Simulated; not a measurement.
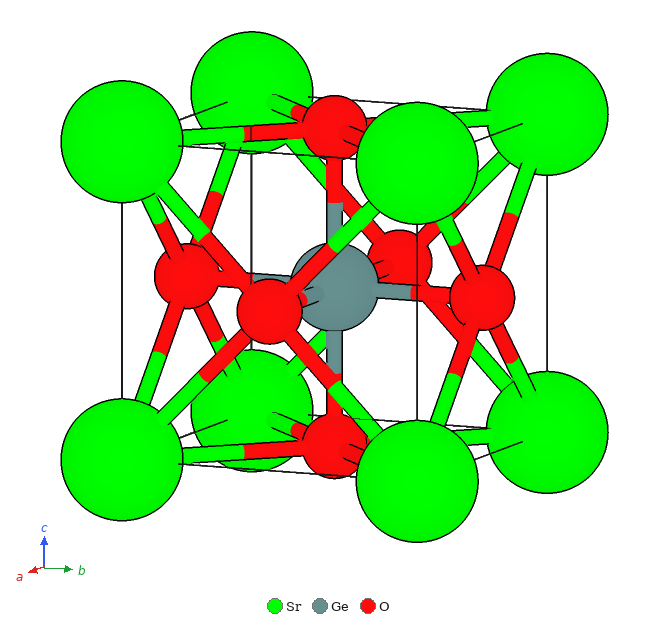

We look at a ball-and-stick model of the crystal slightly off an axis. The wireframe shows the conventional unit cell.

SrGeO₃, cubic perovskite, space group Pm-3m (No. 221), a = 3.803 Å, b = 3.803 Å, c = 3.803 Å, α = 90.00°, β = 90.00°, γ = 90.00°. Origin of the cell: a structure type filled with these elements by a generator (whether the compound takes this form wasn't checked). Earlier steps of the study may have refined or changed the cell and positions. It was run through an electronic-structure code as a DFT input.

This one geometry was computed with an electronic-structure code (DFT, plane waves, PAW) at six levels of theory: PBE0, PBE, dielectric-dependent PBE0 (fraction 1/eps_inf of PBE), LDA, HSE06 and LC-wPBE. It was relaxed beforehand with r2SCAN.

Q: Which level gives the highest pressure at this volume, and what does that say about its equilibrium volume?

A: Highest: PBE (7.0 GPa), which points to the largest equilibrium volume. Lowest, with the smallest volume: LDA (-5.8 GPa). Levels within 0.5 GPa of each other can't be told apart.

Q: How does the band gap change with the level of theory?

A: LDA: a gap of 0.15 eV, indirect; PBE: a gap of 0.30 eV, indirect; HSE06: a gap of 2.01 eV, indirect; dielectric-dependent PBE0 (fraction 1/eps_inf of PBE): a gap of 2.27 eV, indirect; PBE0: a gap of 2.73 eV, indirect; LC-wPBE: a gap of 7.46 eV, indirect.

Q: Collect the results in a table.

A:
| level | cutoff (eV) | k-mesh of the run's cell | gap (eV) | pressure (GPa) |
| --- | --- | --- | --- | --- |
| PBE0 | 420 | 4×4×4 | 2.73 | -1.1 |
| PBE | 420 | 6×6×6 | 0.30 | 7.0 |
| dielectric-dependent PBE0 (fraction 1/eps_inf of PBE) | 420 | 4×4×4 | 2.27 | 0.3 |
| LDA | 420 | 6×6×6 | 0.15 | -5.8 |
| HSE06 | 420 | 4×4×4 | 2.01 | -1.0 |
| LC-wPBE | 420 | 4×4×4 | 7.46 | -3.8 |

Gaps are taken on the k-mesh or band path of each run.

Timing: 6 timed runs behind this (inputs of 5 atoms) took 0.93 to 43 s of wall time each (median 29 s), on 2 threads of AMD EPYC 7R13 (Zen 3), plus one NVIDIA H100 GPU for 4 of the runs. Of these: LDA single point, 0.93 s on 2 threads; PBE band structure, 1.5 s on 2 threads; LC-wPBE single point, 22 s on one NVIDIA H100 GPU, with 2 threads; PBE0 single point, 40 s on one NVIDIA H100 GPU, with 2 threads; HSE06 single point, 43 s on one NVIDIA H100 GPU, with 2 threads. The times give a sense of scale, and aren't a controlled comparison. The hosts were shared, and the program was a development build.
